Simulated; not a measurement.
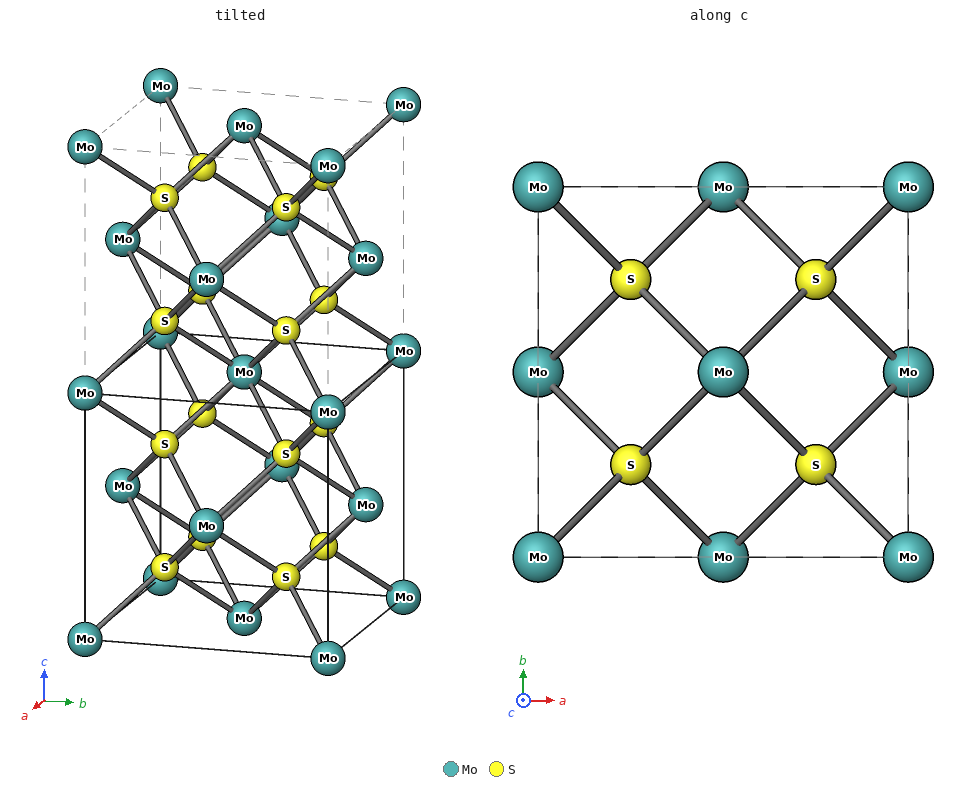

Crystal structure, ball-and-stick style, seen slightly off an axis and along the c axis. The structure is repeated 1×1×2 times; solid lines mark one conventional unit cell.

MoS2, space group Fm-3m (No. 225), a = 5.86 Å, b = 5.86 Å, c = 5.86 Å, α = 90.00°, β = 90.00°, γ = 90.00°.

Electronic-structure method: unnamed code, DFT, HSE06, plane waves, PAW. Parameters: E_cut = 420 eV, k-points about 0.31 Å⁻¹ apart, Fermi-Dirac smearing of 0.02 eV, no spin polarisation.

### Predict the gap.

No gap: in this calculation bands cross the Fermi level.

### Under what pressure is the structure?

The computed pressure is -3.7 GPa (stretched: it would shrink).

Starting structure: a structure type filled with these elements by a generator (whether the compound takes this form wasn't checked). Earlier steps of the study, as a rule a relaxation of our own, may have changed the cell and positions, so they can lie some per cent off the listed ones. The program was used for an electronic-structure calculation on it.

Run time: the HSE06 single point behind this (3 atoms in its input) took 23 s (wall time) on 2 threads of Arm Neoverse V2, with a peak memory of 1.5 GiB. The host was shared with other jobs. The program was a development build.
